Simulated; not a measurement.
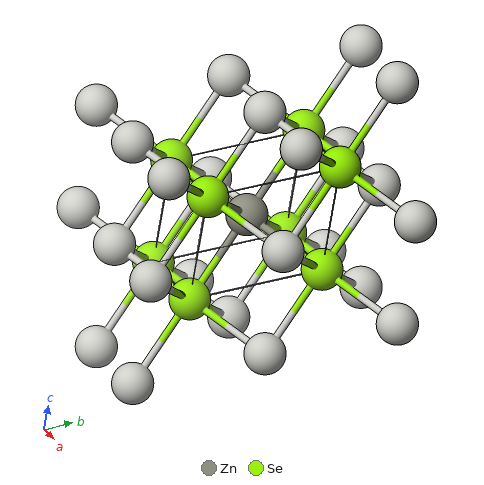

Ball-and-stick representation of a periodic structure, projected slightly off an axis. One simulation cell is outlined, and atoms on its boundary appear in each equivalent place. Atoms outside the box are added where they are bonded to one inside, in fainter colours.

```yaml
crystal:
  lattice:
    - [0.00000, 2.53978, 2.53978]
    - [2.53978, 0.00000, 2.53978]
    - [2.53978, 2.53978, 0.00000]
  atoms:
    - { symbol: Zn, position: [0.50000, 0.50000, 0.50000] }
    - { symbol: Se, position: [0.00000, 0.00000, 0.00000] }
```

The numbers come from DFT, PAW plane waves, PBE, using E_cut = 420 eV, an 11×11×11 grid in reciprocal space, Fermi-Dirac smearing of 0.037 eV, no spin polarisation. The pressure of the cell is 17 GPa.

State the Bader charges by element.

Zn +0.77 e; Se -0.77 e.

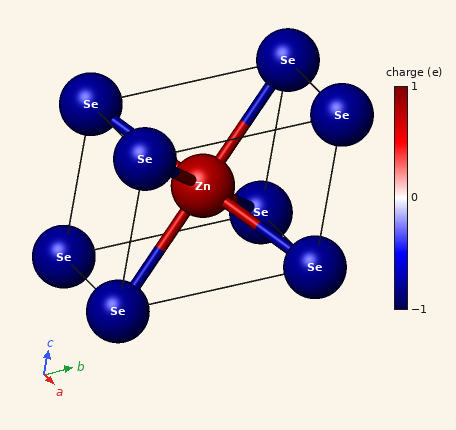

The atoms coloured by those charges.

The geometry is that of a generated cell, made by putting these elements into a known structure type (the compound may or may not exist in this form), without relaxation. It went into a calculation with the program.

At this level of theory the cell isn't at rest (compressed, at 17 GPa), so its distances can differ from those at equilibrium, the more so the softer the solid.

Timing: the run behind this (2 atoms in its input) took 14 s of wall time on one thread (processor not recorded). The program was a development build.
